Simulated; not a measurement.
# Two runs on Mo

System: Mo (1 atom in the cell).
Method of the first run: DFT PBE, scalar-relativistic, plane waves, PAW, no spin polarisation.

The structure was made by a generator; it need not be a known phase. Text and figures count atoms from 1; the logs count them from 0 in places.

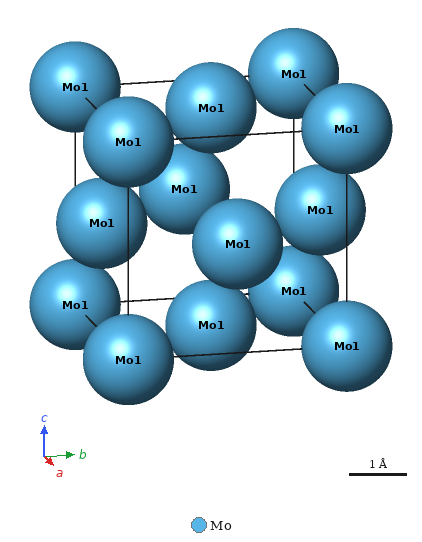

**Figure 1.** The structure (spheres-only view of the cell 4 times as large as that of the calculation, set on its symmetry axes, seen slightly off an axis; atoms are numbered from 1 in the order of the input).

## Input file, the first run
```yaml
crystal:
  lattice:
    - [0.0, 2.0014160462, 2.0014160462]
    - [2.0014160462, 0.0, 2.0014160462]
    - [2.0014160462, 2.0014160462, 0.0]
  atoms:
    - { symbol: Mo, position: [0.0, 0.0, 0.0] }
basis:
  ecutwfc: 600
  ecutrho_ratio: 5
kpoints:
  mp_grid: { grid: [8, 8, 8] }
hamiltonian:
  xc: pbe
scf:
  occupations: { method: gaussian, width: 0.05 }
output:
  forces: true
  stress: true
  eigenvalues: true
```

Hardware: 4 threads of an Arm (aarch64) CPU, shared host.

## Output, shortened to warnings, some set-up lines, iterations and results (the first run)
```
Basis set: ecut = 600 eV, 531 PW (Γ), exchange–correlation on 54×54×54 points (8 copies of the dense FFT grid, shifted against one another)
Symmetry: 48 space group operations
k-points: 29 of 512
Initial density: superposition of atomic densities (neutral atoms: chi_scale 0, normalization atom), corrected by the library's trained network
[...]
SCF iter   1: F=—  HF=-4955.585211 eV  |F-HF|=—  |Δ(HF+E_count)|=         —  Δρ=4.72e-3  dr2=3.65e-3  ethr=1.77e-3  ⟨swp⟩=5.1  Hψ=1911  notcnv=0
SCF iter   2: F=—  HF=-4955.584275 eV  |F-HF|=—  |Δ(HF+E_count)|=   9.37e-4  Δρ=1.22e-3  dr2=8.78e-5  ethr=2.61e-5  ⟨swp⟩=2.7  Hψ=691  notcnv=0
SCF iter   3: F=—  HF=-4955.584290 eV  |F-HF|=—  |Δ(HF+E_count)|=   1.51e-5  Δρ=5.37e-4  dr2=1.79e-5  ethr=6.27e-7  ⟨swp⟩=2.5  Hψ=531  notcnv=0
SCF iter   4: F=—  HF=-4955.584300 eV  |F-HF|=—  |Δ(HF+E_count)|=   1.01e-5  Δρ=5.31e-5  dr2=1.12e-7  ethr=1.28e-7  ⟨swp⟩=2.0  Hψ=376  notcnv=0
SCF iter   5: F=-4955.584300 eV  HF=-4955.584300 eV  |F-HF|=1.03e-8  |Δ(HF+E_count)|=   2.16e-7  Δρ=1.29e-5  dr2=1.27e-8  ethr=7.97e-10  ⟨swp⟩=2.0  Hψ=491  notcnv=0
SCF iter   6: F=-4955.584300 eV  HF=-4955.584300 eV  |F-HF|=5.77e-10  |Δ(HF+E_count)|=   5.33e-9  Δρ=3.38e-6  dr2=6.99e-10  ethr=9.07e-11  ⟨swp⟩=1.7  Hψ=1040  notcnv=0
SCF 1 converged in 6 iterations: F = -4955.584300 eV  dr2 = 6.99e-10
SCF converged after 6 iterations
Free energy (F): -4955.584300 eV
Harris-Foulkes:  -4955.584300 eV  (|F-HF|=5.77e-10)
Internal energy: -4955.580234 eV  (E = F + TS)
E sigma→0 (E₀):  -4955.582267 eV
Entropy (-TS):   -0.004066 eV (-4.066 meV/atom)
Fermi energy:    20.047693 eV
--- Per-component energies (eV) ---
  E_band       = -61.278828
  E_kinetic    = 440.801495
  E_local      = -804.770984  (includes V_loc(G=0)·N_el)
  E_nonlocal   = 143.235823
  E_hartree    = 266.130006
  E_xc         = -183.259927
  E_vxc        = -228.705338  (∫ρ·V_xc dr)
  E_paw        = -3201.361542  (= ΣΔE_a)
  E_vpaw       = -144.099147  (= ΣTr[D̂ρ^β])
  E_aug_tail   = -0.000004  (compensation charges beyond the density's cutoff)
  E_ewald      = -1616.355100
  E_smearing   = -0.004066  (= −TS)
  E_closure    = -0.000000  (closes the sum)
  Σ components = -4955.584300   (vs F -4955.584300, Δ=0.00e0)
--- Forces (eV/Å), atoms counted from 1 ---
  atom   1  Mo    -0.00000000    -0.00000000     0.00000000
  max |Σ_I F_I| component: 1.95e-32 eV/Å
--- Stress (GPa, compression-positive) ---
        0.115975      -0.000000      -0.000000
       -0.000000       0.115975      -0.000000
        0.000000       0.000000       0.115975
  P = ⅓ Tr σ = 0.1160 GPa (1.160 kbar)
```

The input of the second run differs as follows (lines with − go, lines with + come):
```diff
-  mp_grid: { grid: [8, 8, 8] }
+  mp_grid: { grid: [10, 10, 10] }
-  xc: pbe
+  xc: hse06
```

What does this change do to the results?

The total energies belong to different methods, so their difference says nothing on which is more stable or more accurate. The pressure goes from 0.12 to −7.30 GPa. The functional changes from PBE to HSE06. The SCF takes 16 iterations against 6. The irreducible k-points go from 29 to 47.

## Output, shortened to warnings, some set-up lines, iterations and results (the second run)
```
Warning: output.stress: scf.convergence.dr2_threshold = 1e-7 eV (the SCF's general default) is looser than the 1e-10 eV advised for a printed stress (1e-10 eV for each atom of the cell: 1). What an SCF threshold leaves in a stress goes as its square root, and in the free energy as the threshold itself, and one threshold admits the most on a small cell: of the crystals measured, under no hybrid …
Warning: output.stress: scf.exx.energy_threshold = 1e-6 eV is looser than the 1e-8 eV advised for a stress under a hybrid functional (1e-8 eV for each atom of the cell: 1). Every SCF of the exchange loop can meet its threshold on dr2 while the loop round them stops early: no threshold on dr2 bounds what that leaves in the stress. Set scf.exx.energy_threshold to 1e-8 eV or tighter. The threshold …
Basis set: ecut = 600 eV, 531 PW (Γ), exchange–correlation on 54×54×54 points (8 copies of the dense FFT grid, shifted against one another)
Symmetry: 48 space group operations
k-points: 47 of 1000
Initial density: superposition of atomic densities (neutral atoms: chi_scale 0, normalization atom), corrected by the library's trained network
[...]
SCF iter   1: F=—  HF=-4955.603151 eV  |F-HF|=—  |Δ(HF+E_count)|=         —  Δρ=5.25e-3  dr2=3.60e-3  ethr=1.77e-3  ⟨swp⟩=6.8  Hψ=2028  notcnv=0
SCF iter   2: F=—  HF=-4955.602292 eV  |F-HF|=—  |Δ(HF+E_count)|=   8.59e-4  Δρ=1.99e-3  dr2=2.22e-4  ethr=1.55e-6  ⟨swp⟩=2.0  Hψ=2000  notcnv=0  defer=1
SCF iter   3: F=—  HF=-4955.602298 eV  |F-HF|=—  |Δ(HF+E_count)|=   5.63e-6  Δρ=6.95e-4  dr2=2.80e-5  ethr=1.55e-6  ⟨swp⟩=2.0  Hψ=852  notcnv=0  defer=1
SCF iter   4: F=—  HF=-4955.602303 eV  |F-HF|=—  |Δ(HF+E_count)|=   4.86e-6  Δρ=4.52e-5  dr2=7.86e-8  ethr=2.00e-7  ⟨swp⟩=2.0  Hψ=1714  notcnv=0  defer=1
SCF iter   5: F=—  HF=-4955.602303 eV  |F-HF|=—  |Δ(HF+E_count)|=   8.07e-8  Δρ=3.83e-6  dr2=1.27e-9  ethr=5.61e-10  ⟨swp⟩=3.0  Hψ=994  notcnv=0
[... 9 lines ...]
SCF 2 stopped early in 7 iterations: F = -4957.330377 eV  dr2 = 3.82e-7
SCF iter   1: F=—  HF=-4957.330356 eV  |F-HF|=—  |Δ(HF+E_count)|=         —  Δρ=7.01e-5  dr2=2.84e-7  ethr=2.63e-7  ⟨swp⟩=3.3  Hψ=1213  notcnv=0
SCF iter   2: F=—  HF=-4957.330357 eV  |F-HF|=—  |Δ(HF+E_count)|=   9.37e-8  Δρ=2.99e-5  dr2=3.79e-8  ethr=1.79e-9  ⟨swp⟩=3.0  Hψ=1065  notcnv=0
SCF iter   3: F=-4957.330357 eV  HF=-4957.330357 eV  |F-HF|=1.89e-9  |Δ(HF+E_count)|=   6.50e-9  Δρ=6.91e-6  dr2=3.89e-9  ethr=2.61e-10  ⟨swp⟩=3.1  Hψ=1203  notcnv=0
SCF 3 converged in 3 iterations: F = -4957.330357 eV  dr2 = 3.89e-9
  Residual-converged pass: ⟨swp⟩=2.6  Hψ=891  notcnv=0  max |occ|·‖R‖ = 2.4e-6 eV (tolerance 2.4e-6 eV)  dr2=3.88e-9  dr2_onsite=6.43e-10  max |Δocc| = 3.0e-12
hybrid outer 2: dexx = +2.494e-7 eV, tail = 1.26e-8 eV, Δε = 1.22e-3 eV (about 4.94e-5 eV left of the loop's levels)
hybrid SCF converged: 2 outer / 10 inner (+6 warm-up), last move |dexx| = 2.49e-7 eV, tail = 1.26e-8 eV
Stability not checked: this state was not tested for a lower state beside it, because the functional holds exact exchange (a hybrid, or Hartree-Fock), whose exchange loop this test does not read (fock_operator; see scf.lower_state_search)
Free energy (F): -4957.330357 eV
Frozen-core exchange: fock
Harris-Foulkes:  -4957.330357 eV  (|F-HF|=1.89e-9)
Internal energy: -4957.328696 eV  (E = F + TS)
E sigma→0 (E₀):  -4957.329526 eV
Entropy (-TS):   -0.001661 eV (-1.661 meV/atom)
Fermi energy:    19.942068 eV
--- Per-component energies (eV) ---
  E_band       = -90.152040
  E_kinetic    = 439.536235
  E_local      = -798.824449  (includes V_loc(G=0)·N_el)
  E_nonlocal   = 141.379907
  E_hartree    = 262.850534
  E_xc         = -146.741979
  E_vxc        = -181.509849  (∫ρ·V_xc dr)
  E_exx        = -41.474609  (= α·E_x^exact, valence–valence)
  E_paw        = -3197.259985  (= ΣΔE_a)
  E_vpaw       = -133.487545  (= ΣTr[D̂ρ^β])
  E_aug_tail   = -0.000004  (compensation charges beyond the density's cutoff)
  E_ewald      = -1616.355100
  E_core_change = -0.439245  (= ΣΔE_core)
  E_smearing   = -0.001661  (= −TS)
  E_closure    = 0.000000  (closes the sum)
  Σ components = -4957.330357   (vs F -4957.330357, Δ=0.00e0)
--- Forces (eV/Å), atoms counted from 1 ---
  atom   1  Mo     0.00000000    -0.00000000    -0.00000000
  max |Σ_I F_I| component: 9.20e-31 eV/Å
--- Stress (GPa, compression-positive) ---
       -7.299405      -0.000000       0.000000
       -0.000000      -7.299405       0.000000
        0.000000       0.000000      -7.299405
  P = ⅓ Tr σ = -7.2994 GPa (-72.994 kbar)
```

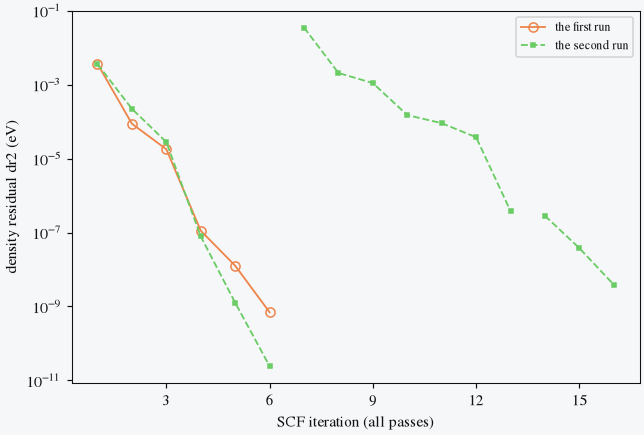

**Figure 2.** Convergence of the two runs: density residual dr2 against the SCF iteration. A break in a curve parts two SCF passes. The first run takes 6 iterations in all, and the second run takes 16.

## The two runs side by side

| quantity | the first run | the second run |
| --- | --- | --- |
| outcome | converged | converged |
| free energy per atom (eV) | −4955.5843 | −4957.3304 |
| energy per atom, smearing taken to zero (eV) | −4955.5823 | −4957.3295 |
| gap on the mesh (eV) | 0.00 | 0.00 |
| pressure (GPa) | 0.12 | −7.30 |
| largest force (eV/Å) | 0.000 | 0.000 |
| SCF iterations | 6 | 16 |
| irreducible k-points | 29 | 47 |
| plane waves at Γ | 531 | 531 |

For the second run: Warnings: the exchange loop's threshold is looser than advised for the stress; the SCF threshold is looser than advised for the printed stress. The cell is under a tension of 7.3 GPa at this level, so it is not at its volume of zero pressure.

Wall times: PBE single point, 0.37 s; HSE06 single point, 23 s. They ran on 4 threads (processor not recorded). Each time covers all that its run computed. The program was a development build.
